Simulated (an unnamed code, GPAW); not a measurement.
# RbBr (001), 3 units: work function by functional and basis

How far do functional and basis move the work function of RbBr (001), 3 units? Where a layer proves gapped, the work function hangs on where the smearing puts the Fermi level, and the band edges take its place.

Method: unnamed-code plane waves; layer without images along its normal, relaxation of atoms and in-plane cell, in the first sound run; inputs show where later runs differ, in GPAW 26.7.0 and the unnamed code.

### Step 1. Set-up

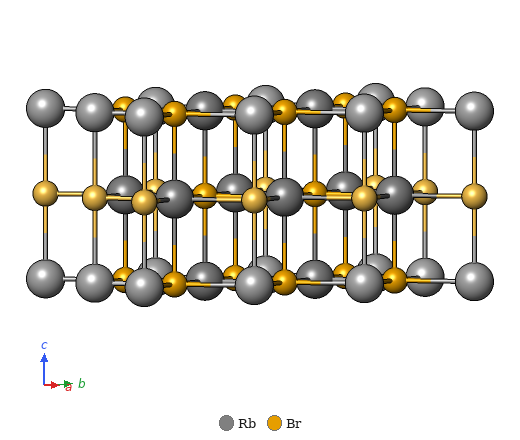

The starting structure, seen from the side, with the c axis up (rubidium grey, bromine orange). 1×2×1 cells are drawn. Some periodic images of atoms are drawn too.

The cell holds 6 atoms: 3 Rb and 3 Br. Its edges and angles: a = 4.872 Å, b = 4.872 Å, c = 22.890 Å, α = 90.0°, β = 90.0°, γ = 90.0°. It derives from RbBr (rocksalt RbBr). Vacuum lies along c.

Structure file:

```cif
data_structure
_symmetry_space_group_name_H-M 'P 1'
_symmetry_Int_Tables_number 1
_cell_length_a 4.8720
_cell_length_b 4.8720
_cell_length_c 22.8900
_cell_angle_alpha 90.000
_cell_angle_beta 90.000
_cell_angle_gamma 90.000
_cell_volume 543.32
loop_
_atom_site_label
_atom_site_type_symbol
_atom_site_fract_x
_atom_site_fract_y
_atom_site_fract_z
_atom_site_occupancy
Rb1 Rb 0.50000 0.50000 0.34950 1
Br2 Br 0.00000 0.00000 0.34950 1
Rb3 Rb 0.00000 0.00000 0.50000 1
Br4 Br 0.50000 0.50000 0.50000 1
Rb5 Rb 0.50000 0.50000 0.65050 1
Br6 Br 0.00000 0.00000 0.65050 1
```

### Step 2. Relaxing the atoms

Forces are removed first; all later runs use this geometry.

File input.yaml:

```yaml
crystal:
  lattice:
    - [4.87196572, 0.0, 0.0]
    - [0.0, 4.87196572, 0.0]
    - [0.0, 0.0, 22.89]
  atoms:
    - { symbol: Rb, position: [0.5, 0.5, 0.3494975972] }
    - { symbol: Br, position: [0.0, 0.0, 0.3494975972] }
    - { symbol: Rb, position: [0.0, 0.0, 0.5] }
    - { symbol: Br, position: [0.5, 0.5, 0.5] }
    - { symbol: Rb, position: [0.5, 0.5, 0.6505024028] }
    - { symbol: Br, position: [0.0, 0.0, 0.6505024028] }
  periodic: [true, true, false]
kpoints:
  mp_grid: { grid: [6, 6, 1] }
hamiltonian:
  xc: pbe
scf:
  occupations: { method: fermi_dirac, width: 0.05 }
relax:
  f_tol: 0.01
  max_steps: 90
  cell: {}
```

The run is started by

```sh
> dft run input.yaml --threads 4 --pin off --max-ram 8192MiB --backend cpu --events-out ev --progress --plain --runs-dir out
```

Numbers of over 12 decimals in the logs are rounded to 6 here.

What it wrote:

```text
Warning: crystal.periodic: the lattice vector that does not repeat stood 0.000° off the slab's normal, 22.890 Å along it as the deck builds it. The run solves the slab on a vector along the normal, 37.580 Å long, with every atom where it was (on the deck's vector they left 16.00 Å outside them, and the widest stretch free of ions among them is 3.45 Å). A fractional position that the run reports is one of the run's ce [...]
crystal.periodic: the lattice vector that does not repeat stood 0.000° off the slab's normal, 22.890 Å along it as the deck builds it. The run solves the slab on a vector along the normal, 37.580 Å long, with every atom where it was (on the deck's vector they left 16.00 Å outside them, and the widest stretch free of ions among them is 3.45 Å). A fractional position that the run reports is one of the run's cell, which [...]
Engine: dft, x86_64-unknown-linux-gnu
Pseudopotentials: kind: paw
Pseudopotential: Rb, paw, valence charge 9, recommended cutoff 420 eV (normal), Rb.paw
Pseudopotential: Br, paw, valence charge 7, recommended cutoff 420 eV (normal), Br.paw
Functional definition: PBE
  parameter kappa = 0.804
  parameter beta = 0.066725
  exchange = pbe_x(kappa = kappa, mu = beta*pi^2/3)
  correlation = pbe_c(beta = beta)
Crystal: 6 atoms, lattice volume = 892.001 Å³
Basis set: ecut = 420 eV, 17457 PW (Γ), exchange–correlation on 72×72×512 points (8 copies of the dense FFT grid, shifted against one another)
Bands: 30, of which v1, the nominal top of the filled ones, is band 24 counted from 1 (23 counted from 0)
Symmetry: 16 space group operations
Space group: P4/mmm (ITA 123), of the structure as read, at distance tolerance 9.6e-5 Å
k-points: 10 of 36
Non-local potential: Rb, projectors of the file, l = 0: 3, l = 1: 2, l = 2: 2
Non-local potential: Br, projectors of the file, l = 0: 2, l = 1: 2, l = 2: 2
PAW form: soft (Blöchl's): semilocal exchange-correlation on the pseudo side does not see the compensation charge
PAW one-centre angular grid: Rb, 110 points (default); XC on 64 Gauss nodes
PAW one-centre angular grid: Br, 110 points (default); XC on 64 Gauss nodes
Initial density: superposition of atomic densities (neutral atoms: chi_scale 0, normalization atom), corrected by the library's trained network
Initial wavefunctions: pseudopotential atomic-orbital guess
Functional: x = pbe(κ = 0.804, μ = 0.219515), c = pbe(β = 0.066725)
SCF iter   1: F=—  HF=-18161.927649 eV  |F-HF|=—  |Δ(HF+E_count)|=         —  Δρ=2.74e-4  dr2=1.40e-3  ethr=1.77e-3  ⟨swp⟩=16.9  Hψ=2305  notcnv=0
preconditioner: auto → Resta (q_TF=auto, 1.676 Å⁻¹)  ε∞=1.5  [insulator: Δε(μ)=4.265 eV  Ē_g=11.852 eV  σ=0.050 eV  W_gap=1.00  n_scr=72 (ndim 8)  ℏωp=8.1 eV  f_vac=0.706  D(μ)=0.00/eV (n_scr^D=0)  ε∞_Penn≈1.5  vacuum switching on, ρ_ref=1.0e-2 e/Å³]
SCF iter   2: F=—  HF=-18161.929299 eV  |F-HF|=—  |Δ(HF+E_count)|=   1.65e-3  Δρ=1.07e-4  dr2=1.35e-4  ethr=2.92e-6  ⟨swp⟩=3.4  Hψ=884  notcnv=0  defer=11
SCF iter   3: F=—  HF=-18161.929771 eV  |F-HF|=—  |Δ(HF+E_count)|=   4.72e-4  Δρ=4.32e-5  dr2=1.85e-5  ethr=2.80e-7  ⟨swp⟩=2.3  Hψ=546  notcnv=0  defer=11
SCF iter   4: F=—  HF=-18161.929782 eV  |F-HF|=—  |Δ(HF+E_count)|=   1.06e-5  Δρ=1.17e-5  dr2=2.38e-6  ethr=3.85e-8  ⟨swp⟩=3.1  Hψ=672  notcnv=0  defer=14
iter 5 did not close the SCF: its close was put off for the readings that it lacked (scf_convergence_deferred on its scf_iter line)
SCF iter   5: F=-18161.929786 eV  HF=-18161.929786 eV  |F-HF|=7.80e-8  |Δ(HF+E_count)|=   4.26e-6  Δρ=2.77e-6  dr2=8.39e-8  ethr=4.96e-9  ⟨swp⟩=2.4  Hψ=517  notcnv=0  defer=14
SCF iter   6: F=-18161.929786 eV  HF=-18161.929786 eV  |F-HF|=6.38e-8  |Δ(HF+E_count)|=   4.40e-8  Δρ=1.05e-6  dr2=8.66e-9  ethr=1.75e-10  ⟨swp⟩=3.9  Hψ=1426  notcnv=0
SCF 1 converged in 6 iterations: F = -18161.929786 eV  dr2 = 8.66e-9
  greatest PAW one-centre occupation: 0.973 electrons in one spin orbital (limit 2), on the Rb atom at site 2 (counted from 0), in its partial waves of l = 0
relax step   1: F+E_penalty+E_count = -18161.92978594 eV  Δ(F+E_penalty+E_count) = +0.000e0 eV  max|allowed force component| = 7.908e-2 eV/Å  Δτ_max = 0.0000 Å  P = +0.280 N/m  Ω = 892.001 Å³  fix = [c, alpha, beta]  reactions: c +0.000 N/m  (6 SCF iters, dr2 threshold 1.00e-7 eV, accepted)
Crystal: 6 atoms, lattice volume = 895.863 Å³
Basis set: ecut = 420 eV, 17529 PW (Γ), exchange–correlation on 72×72×512 points (8 copies of the dense FFT grid, shifted against one another)
Initial density: handed on by an earlier stage of this run
Initial wavefunctions: those handed on with the density
iter 1 solved again at ethr=1.08e-5 eV; its pass at ethr=3.10e-3 eV (dr2=5.19e-3 eV) is discarded
SCF iter   1: F=—  HF=-18161.937138 eV  |F-HF|=—  |Δ(HF+E_count)|=         —  Δρ=3.05e-4  dr2=5.07e-3  ethr=1.08e-5  ⟨swp⟩=3.2  Hψ=1761  notcnv=0
preconditioner: auto → Resta (q_TF=auto, 1.675 Å⁻¹)  ε∞=1.5  [insulator: Δε(μ)=4.251 eV  Ē_g=11.856 eV  σ=0.050 eV  W_gap=1.00  n_scr=72 (ndim 8)  ℏωp=8.0 eV  f_vac=0.705  D(μ)=0.00/eV (n_scr^D=0)  ε∞_Penn≈1.5  vacuum switching on, ρ_ref=1.0e-2 e/Å³]
SCF iter   2: F=—  HF=-18161.935781 eV  |F-HF|=—  |Δ(HF+E_count)|=   1.36e-3  Δρ=1.52e-4  dr2=2.15e-4  ethr=1.06e-5  ⟨swp⟩=2.7  Hψ=520  notcnv=0
SCF iter   3: F=—  HF=-18161.935614 eV  |F-HF|=—  |Δ(HF+E_count)|=   1.67e-4  Δρ=5.66e-5  dr2=4.26e-5  ethr=4.47e-7  ⟨swp⟩=3.0  Hψ=558  notcnv=0
SCF iter   4: F=—  HF=-18161.935614 eV  |F-HF|=—  |Δ(HF+E_count)|=   1.18e-7  Δρ=1.69e-5  dr2=3.83e-6  ethr=8.88e-8  ⟨swp⟩=2.2  Hψ=471  notcnv=0
SCF iter   5: F=-18161.935614 eV  HF=-18161.935614 eV  |F-HF|=7.05e-8  |Δ(HF+E_count)|=   5.74e-7  Δρ=3.72e-6  dr2=1.20e-7  ethr=8.14e-10  ⟨swp⟩=6.0  Hψ=1395  notcnv=0
SCF 2 converged in 5 iterations: F = -18161.935614 eV  dr2 = 1.20e-7
relax step   2: F+E_penalty+E_count = -18161.93561423 eV  Δ(F+E_penalty+E_count) = -5.828e-3 eV  max|allowed force component| = 3.240e-2 eV/Å  Δτ_max = 0.0394 Å  P = +0.168 N/m  Ω = 895.863 Å³  energy of the carried Pulay correction = -2.962e-5 eV  fix = [c, alpha, beta]  reactions: c +0.000 N/m  (5 SCF iters, dr2 threshold 3.91e-7 eV, accepted)
Crystal: 6 atoms, lattice volume = 900.929 Å³
Basis set: ecut = 420 eV, 17601 PW (Γ), exchange–correlation on 72×72×512 points (8 copies of the dense FFT grid, shifted against one another)
iter 1 solved again at ethr=7.46e-6 eV; its pass at ethr=3.10e-3 eV (dr2=3.58e-3 eV) is discarded
SCF iter   1: F=—  HF=-18161.938633 eV  |F-HF|=—  |Δ(HF+E_count)|=         —  Δρ=2.87e-4  dr2=3.48e-3  ethr=7.46e-6  ⟨swp⟩=3.6  Hψ=1913  notcnv=0
preconditioner: auto → Resta (q_TF=auto, 1.674 Å⁻¹)  ε∞=1.5  [insulator: Δε(μ)=4.230 eV  Ē_g=11.859 eV  σ=0.050 eV  W_gap=1.00  n_scr=72 (ndim 8)  ℏωp=8.0 eV  f_vac=0.704  D(μ)=0.00/eV (n_scr^D=0)  ε∞_Penn≈1.5  vacuum switching on, ρ_ref=1.0e-2 e/Å³]
SCF iter   2: F=—  HF=-18161.937821 eV  |F-HF|=—  |Δ(HF+E_count)|=   8.13e-4  Δρ=1.28e-4  dr2=1.47e-4  ethr=7.26e-6  ⟨swp⟩=2.3  Hψ=433  notcnv=0
SCF iter   3: F=—  HF=-18161.937828 eV  |F-HF|=—  |Δ(HF+E_count)|=   7.45e-6  Δρ=5.38e-5  dr2=3.26e-5  ethr=3.05e-7  ⟨swp⟩=2.8  Hψ=538  notcnv=0
SCF iter   4: F=—  HF=-18161.937711 eV  |F-HF|=—  |Δ(HF+E_count)|=   1.17e-4  Δρ=7.88e-6  dr2=4.56e-7  ethr=6.80e-8  ⟨swp⟩=2.1  Hψ=499  notcnv=0
SCF iter   5: F=—  HF=-18161.937711 eV  |F-HF|=—  |Δ(HF+E_count)|=   3.52e-7  Δρ=2.38e-6  dr2=8.10e-8  ethr=1.37e-10  ⟨swp⟩=6.7  Hψ=1498  notcnv=0
SCF iter   6: F=-18161.937711 eV  HF=-18161.937711 eV  |F-HF|=1.90e-9  |Δ(HF+E_count)|=   2.22e-8  Δρ=5.31e-7  dr2=2.74e-9  ethr=1.37e-10  ⟨swp⟩=5.0  Hψ=1069  notcnv=0
SCF 3 converged in 6 iterations: F = -18161.937711 eV  dr2 = 2.74e-9
relax step   3: F+E_penalty+E_count = -18161.93771147 eV  Δ(F+E_penalty+E_count) = -2.097e-3 eV  max|allowed force component| = 1.562e-3 eV/Å  Δτ_max = 0.0347 Å  P = +0.027 N/m  Ω = 900.929 Å³  energy of the carried Pulay correction = -6.828e-5 eV  fix = [c, alpha, beta]  reactions: c +0.000 N/m  (6 SCF iters, dr2 threshold 6.56e-8 eV, accepted)
Initial wavefunctions: pseudopotential atomic-orbital guess (no wavefunctions were taken with the density)
iter 1 solved again at ethr=9.95e-8 eV; its pass at ethr=3.10e-3 eV (dr2=4.78e-5 eV) is discarded
SCF iter   1: F=—  HF=-18161.937905 eV  |F-HF|=—  |Δ(HF+E_count)|=         —  Δρ=2.33e-6  dr2=1.62e-8  ethr=9.95e-8  ⟨swp⟩=7.0  Hψ=3748  notcnv=0
eigensolver tolerance schedule: the retry pair's looser diagonalisation over-reported the residual by 2951.90 of it (diagonalisation noise at 0.10 of the residual, at the tolerance the schedule requests for it); recorded, not acted on — ethr = c·dr2/N_el stays at c = 1.0e-1
preconditioner: auto → Resta (q_TF=auto, 1.674 Å⁻¹)  ε∞=1.5  [insulator: Δε(μ)=4.237 eV  Ē_g=11.886 eV  σ=0.050 eV  W_gap=1.00  n_scr=72 (ndim 8)  ℏωp=8.0 eV  f_vac=0.704  D(μ)=0.00/eV (n_scr^D=0)  ε∞_Penn≈1.5  vacuum switching on, ρ_ref=1.0e-2 e/Å³]
SCF iter   2: F=—  HF=-18161.937779 eV  |F-HF|=—  |Δ(HF+E_count)|=   1.25e-4  Δρ=1.37e-6  dr2=5.68e-9  ethr=3.37e-11  ⟨swp⟩=4.6  Hψ=1029  notcnv=0
SCF iter   3: F=—  HF=-18161.937780 eV  |F-HF|=—  |Δ(HF+E_count)|=   5.60e-7  Δρ=7.95e-7  dr2=1.11e-9  ethr=1.18e-11  ⟨swp⟩=2.4  Hψ=478  notcnv=0
SCF iter   4: F=—  HF=-18161.937781 eV  |F-HF|=—  |Δ(HF+E_count)|=   5.66e-7  Δρ=7.23e-8  dr2=4.67e-11  ethr=2.31e-12  ⟨swp⟩=2.5  Hψ=538  notcnv=0
SCF iter   5: F=-18161.937781 eV  HF=-18161.937781 eV  |F-HF|=4.37e-11  |Δ(HF+E_count)|=   1.00e-8  Δρ=3.10e-8  dr2=1.42e-11  ethr=1.00e-12  ⟨swp⟩=8.9  Hψ=1887  notcnv=0
SCF 4 converged in 5 iterations: F = -18161.937781 eV  dr2 = 1.42e-11
relax step   4: F+E_penalty+E_count = -18161.93778052 eV  Δ(F+E_penalty+E_count) = -6.904e-5 eV  max|allowed force component| = 1.559e-3 eV/Å  Δτ_max = 0.0000 Å  P = +0.026 N/m  Ω = 900.929 Å³  fix = [c, alpha, beta]  reactions: c +0.000 N/m  stress off target by 2.64e-2 N/m on what of the cell is left free  SCF on the basis re-selected at this cell (its energy is not comparable with the rows above)  (5 SCF iters)
basis re-selected at this cell: Δ(F+E_penalty+E_count) = -6.904e-5 eV, ΔP = -0.000 N/m vs the last step (what re-selecting the basis moved, of the pressure what is left beyond the Pulay correction that the steps carried, after the strain that the cell walked since its last selection, with what the two solves' SCF thresholds leave and, on support functions, any second-order correction that the steps lacked; it is no m [...]
SCF converged after 5 iterations
Free energy (F): -18161.937781 eV
Harris-Foulkes:  -18161.937781 eV  (|F-HF|=4.37e-11)
Internal energy: -18161.937781 eV  (E = F + TS)
E sigma→0 (E₀):  -18161.937781 eV
Fermi energy:    -3.628096 eV
--- Per-component energies (eV) ---
  E_band       = -664.717303
  E_kinetic    = 979.658364
  E_local      = -55098.712241  (includes V_loc(G=0)·N_el)
  E_nonlocal   = 729.681267
  E_hartree    = 26797.348643
  E_xc         = -1187.824412
  E_vxc        = -724.567697  (∫ρ·V_xc dr)
  E_paw        = -14593.664318  (= ΣΔE_a)
  E_vpaw       = -145.474726  (= ΣTr[D̂ρ^β])
  E_aug_tail   = -0.000003  (compensation charges beyond the density's cutoff)
  E_ewald      = 24211.574919
  E_smearing   = -0.000000  (= −TS)
  E_closure    = -0.000000  (closes the sum)
  Σ components = -18161.937781   (vs F -18161.937781, Δ=0.00e0)
--- Forces (eV/Å), atoms counted from 1 ---
  atom   1  Rb    -0.00000000     0.00000000     0.00001945
  atom   2  Br     0.00000000     0.00000000    -0.00155903
  atom   3  Rb     0.00000000     0.00000000     0.00000000
  atom   4  Br     0.00000000     0.00000000     0.00000000
  atom   5  Rb    -0.00000000     0.00000000    -0.00001945
  atom   6  Br     0.00000000     0.00000000     0.00155903
  max |Σ_I F_I| component: 2.17e-19 eV/Å
--- 2D stress c σ (N/m, compression-positive) ---
        0.026420       0.000000       0.000000
        0.000000       0.026420       0.000000
        0.000000       0.000000       0.000000
  P = ½ c Tr σ = 0.0264 N/m
--- Relaxed structure (3 steps of the walk, 3 accepted, 1 SCFs on fresh bases) ---
  F+E_penalty+E_count = -18161.93778052 eV   max|allowed force component| = 1.559e-3 eV/Å   (the final SCF, on the basis selected at the relaxed cell)
  cell:  # Å, volume = 900.9295 Å³
    - [4.896289, 0.0, 0.0]
    - [0.0, 4.896289, 0.0]
    - [0.0, 0.0, 37.580000000368]
  atoms:
    - { symbol: Rb, position: [0.5, 0.5, 0.212056] }
    - { symbol: Br, position: [0, 0, 0.210908] }
    - { symbol: Rb, position: [0, 0, 0.304550] }
    - { symbol: Br, position: [0.5, 0.5, 0.304550] }
    - { symbol: Rb, position: [0.5, 0.5, 0.397045] }
    - { symbol: Br, position: [0, 0, 0.398193] }
```

The job ended after 14 s (4 threads of Intel Xeon Platinum 8559C (Emerald Rapids), shared host; peak memory 1.3 GiB; 50 s of CPU time).

The steps of the relaxation:

```csv
step,energy less that of the first step (eV),largest force component (eV/Å),volume (Å³)
1,0.0000,0.0791,892.00
2,-0.0058,0.0324,895.86
3,-0.0079,0.0016,900.93
4*,-0.0080,0.0016,900.93
```

Relaxation steps marked * repeat the geometry before them on a plane-wave basis chosen anew for their cell, so energy and pressure can jump there.

Forces are held to the 16 operations that the run works with; a distortion that breaks them can't arise in this run.

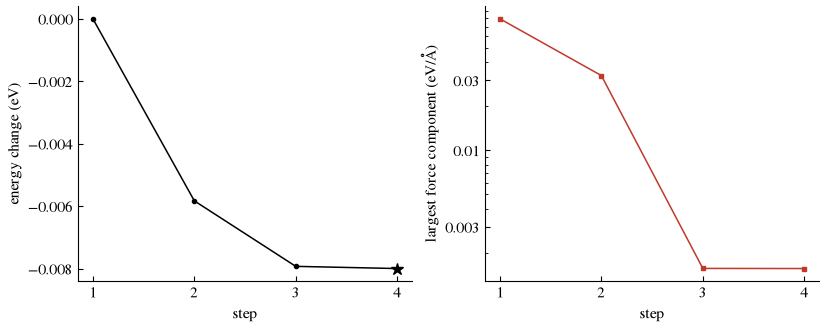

Energy and largest force along the relaxation. Stars mark steps on a basis chosen anew.

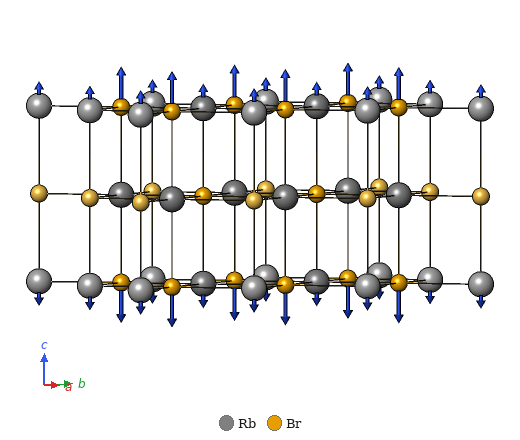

Displacements in the relaxation, exaggerated, measured against the changing cell; the longest in the cell stands for 0.07 Å. 1×2×1 cells are drawn. Some periodic images of atoms are drawn too.

```csv
cell as run,before,after,change
a (Å),4.872,4.896,+0.5 %
b (Å),4.872,4.896,+0.5 %
```

The atoms that moved most (Å, along periodic axes as changes of fractional coordinates times the final cell, across vacuum about the mean position):

```csv
atom,dx,dy,dz,length
Br2,0.000,0.000,-0.074,0.074
Br6,0.000,0.000,0.074,0.074
Rb5,0.000,0.000,0.031,0.031
Rb1,0.000,0.000,-0.031,0.031
```

Final coordinates:

```cif
data_structure
_symmetry_space_group_name_H-M 'P 1'
_symmetry_Int_Tables_number 1
_cell_length_a 4.8963
_cell_length_b 4.8963
_cell_length_c 37.5800
_cell_angle_alpha 90.000
_cell_angle_beta 90.000
_cell_angle_gamma 90.000
_cell_volume 900.93
loop_
_atom_site_label
_atom_site_type_symbol
_atom_site_fract_x
_atom_site_fract_y
_atom_site_fract_z
_atom_site_occupancy
Rb1 Rb 0.50000 0.50000 0.21206 1
Br2 Br 0.00000 0.00000 0.21091 1
Rb3 Rb 0.00000 0.00000 0.30455 1
Br4 Br 0.50000 0.50000 0.30455 1
Rb5 Rb 0.50000 0.50000 0.39704 1
Br6 Br 0.00000 0.00000 0.39819 1
```

This step gave:

| Item | Value |
| --- | --- |
| free energy | -18161.9378 eV |
| gap by band count | 4.237 eV |
| symmetry operations | 16 |

The relaxation lowered the energy of the cell by 0.00799 eV.

(Part 1 of 3 ends here.)

[Logs are printed without paths, hosts, clocks, repeated set-up lines and the standing remarks that a program may print on its own settings, such as how far it seeks lower states.]

[Hosts, paths, dates, database ids (printed as entryN), source tags and the programs' standing remarks are cut or masked in the printed files.]
